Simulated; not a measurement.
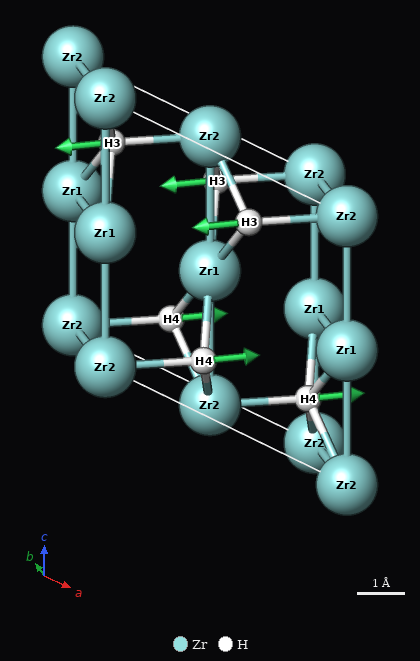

One vibrational mode of crystalline ZrH (a generated structure) at the zone centre. The green arrows give the relative displacements of the atoms. Style: ball-and-stick. Shown: the conventional cell (2 times the calculation's cell), slightly off an axis. Lengths and directions refer to the drawn axes.

Computed with an electronic-structure code, DFT PBE, scalar-relativistic, plane waves, PAW.

Input
```yaml
crystal:
  lattice:
    - [3.067199633, -1.521601031, -0.003954507]
    - [3.067199633, 1.521601031, -0.003954507]
    - [-2.9880182337, 0.0, 5.2582372531]
  atoms:
    - { symbol: Zr, position: [0.0, 0.0, 0.5] }
    - { symbol: Zr, position: [0.0, 0.0, 0.0] }
    - { symbol: H, position: [0.5938386694, 0.5938386694, 0.7989770052] }
    - { symbol: H, position: [0.4061613306, 0.4061613306, 0.2010229948] }
basis:
  ecutwfc: 420
kpoints:
  mp_grid: { grid: [18, 18, 10] }
hamiltonian:
  xc: pbe
scf:
  occupations: { method: fermi_dirac, width: 0.15 }
output:
  eigenvalues: true
phonons:
  method: dfpt
  eigenvectors: true
```

Launched with:
```bash
dft run input.yaml --threads 1 --pin off --max-ram 2560MiB --backend cpu --events-out ev --progress --plain --runs-dir out
```

The frequencies depend somewhat on the k-mesh and the smearing.

What mode is this, and where does it lie in the spectrum?

Answer. This is the A_g mode at 26.6 THz, optical level 5 of 9, counted from below, Raman-active by symmetry. The Zr (2c) and Zr (2a) atoms stay at rest; all motion is along [2 0 1]; atoms of one kind move against one another, with no net shift of their sublattice; it stretches short H–Zr bonds (2.16 Å).

The PBE phonon run behind this needed 17 min (wall time) on one thread of Arm Neoverse V2, with a peak memory of 1.9 GiB. The host was shared with other jobs. The program was a development build.
